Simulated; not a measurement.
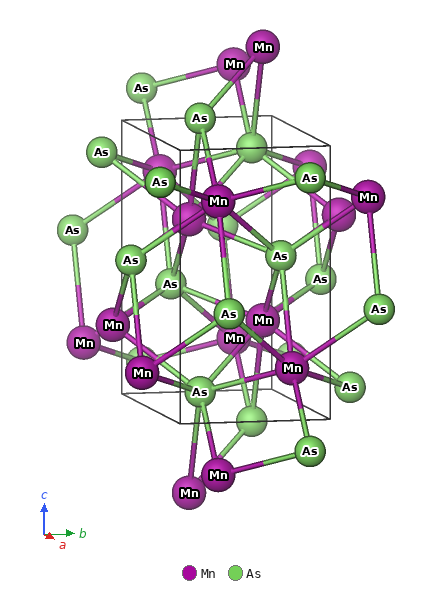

This ball-and-stick model is shown slightly off an axis. The conventional unit cell is outlined; an atom on or near a face, edge or corner is repeated at each equivalent position. Every bond is drawn to its end, so some atoms lie outside the box. Cell: a = 5.51 Å, b = 3.42 Å, c = 6.10 Å, α = 90.00°, β = 90.00°, γ = 90.00°.

The structure is a generated cell, made by putting these elements into a known structure type (the compound may or may not exist in this form); no relaxation was done. It was run through an electronic-structure code as a DFT input.

In words:

The formula is MnAs. The structure has Pnma (No. 62) symmetry and a primitive orthorhombic lattice. Cell content 4 Mn, 4 As; Z = 4. The coordination shell of Mn holds six As at about 2.4 to 2.6 Å. Each As atom has six Mn at about 2.4 to 2.6 Å around it. Some metal-metal contacts may not be counted. The bonds build a three-dimensional framework.

The calculation used an electronic-structure code, DFT, PAW plane waves, PBE, with a basis cut at 420 eV, k-points about 0.34 Å⁻¹ apart, Fermi-Dirac smearing of 0.1 eV, collinear spins.

Which atoms carry magnetic moments in this run, and how do they order?

The state reached is ferromagnetic. Sizes: Mn 1.9 μB; net moment 7.2 μB in the run's cell of 8 atoms.

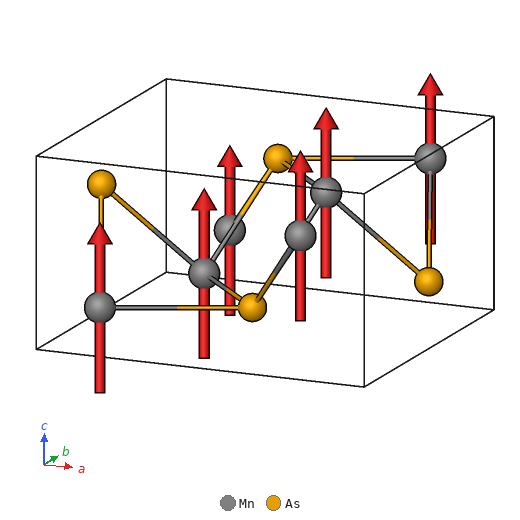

Site moments above 0.25 μB as arrows, small induced ones on non-metal atoms left out (red along the largest or up, blue against, purple across). The run's cell of 8 atoms is drawn, so axes and origin can differ from the first picture.

Classify it as metallic or gapped, with the value.

No gap: in this calculation bands cross the Fermi level.

How are the electrons shared out in a Bader analysis?

Mn +0.53 e; As -0.53 e.

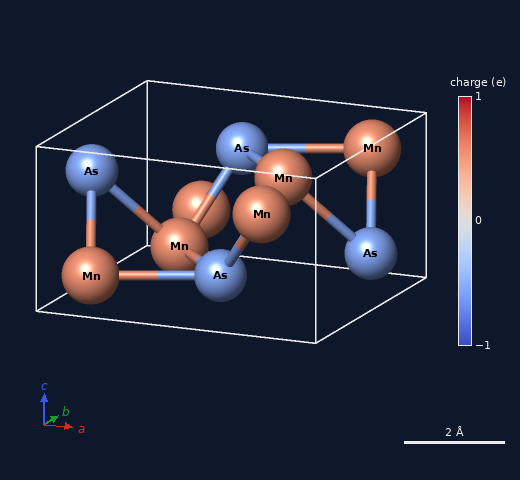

The atoms coloured by those charges. The run's cell of 8 atoms is drawn, so axes and origin can differ from the first picture.

Is this an equilibrium geometry for the method given?

No. The largest force is 0.43 eV/Å, on Mn. The pressure is -0.5 GPa. The stress isn't hydrostatic: its largest component is 2.9 GPa in size.

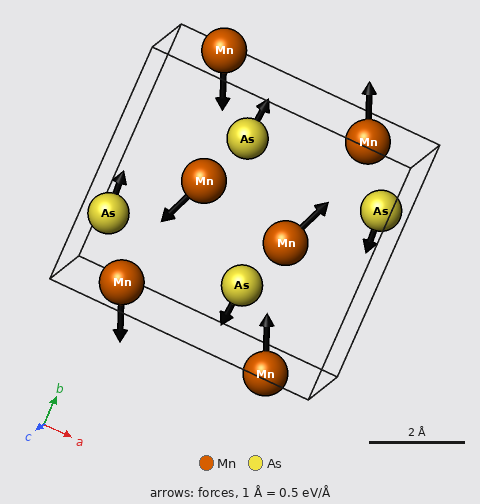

The forces as arrows. The run's cell of 8 atoms is drawn, so axes and origin can differ from the first picture.

Cost: the run behind this (8 atoms in its input) needed 2.4 min (wall time) on one thread (processor not recorded). The program was a development build.
